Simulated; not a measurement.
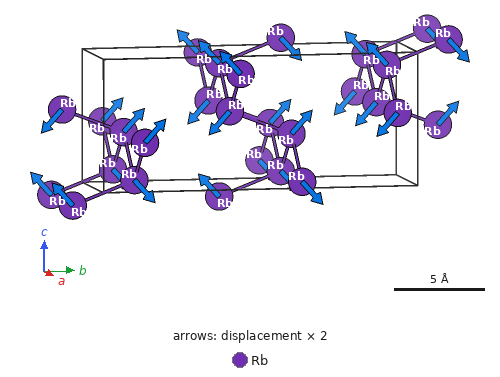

A relaxation of crystalline Rb (built on the black phosphorus_64 type) (coarse preliminary run). The starting structure is drawn; blue arrows show the displacements (the part carried along by the change of the cell is left out), 2 times their true length.

A ball-and-stick model of the conventional cell (2 times the calculation's cell), seen slightly off an axis. Lengths and directions refer to the drawn axes.

Case: black phosphorus type (Cmce, No. 64).

Method: DFT PBEsol, scalar-relativistic, plane waves, PAW. Set-up: plane-wave cutoff 420 eV; k-point mesh 4 × 4 × 4; occupations gaussian; smearing width 0.1 eV; no spin polarisation; cell and atoms relaxed; force threshold 0.04 eV/Å; at most 70 steps.

What happened in the run?

The energy falls by 1.211 eV per cell of the calculation in 5 accepted moves (6 points after the start). Largest force component: 0.5 eV/Å at the start, 0.0082 eV/Å at the end. Pressure: 0.65 GPa at the start and 0.03 GPa at the end. The SCF was repeated once at an unchanged geometry on a basis and grid sized afresh for the cell, which shifted the energy by less than 0.05 meV per cell of the calculation at most. The largest moves relative to the cell, 0.90 Å, are those of Rb atoms. The volume changes by −6.1 %, with a 5.645 → 5.525 Å (−2.1 %), b 17.908 → 17.079 Å (−4.6 %), c 7.470 → 7.512 Å (+0.6 %). Among the contacts that change: Rb–Rb 6.278 → 4.840 Å, Rb–Rb 5.811 → 4.678 Å, Rb–Rb 3.699 → 4.647 Å, Rb–Rb 3.759 → 4.565 Å. New near contacts form: Rb–Rb (5.81 → 4.68 Å), Rb–Rb (6.28 → 4.84 Å). Among the angles between lasting bonds that change: Rb–Rb–Rb 99.5° → 73.0°, Rb–Rb–Rb 103.4° → 90.2°. The space group, which depends on the tolerance, stays Cmce (No. 64). The run took about 70 core-seconds on a shared host.
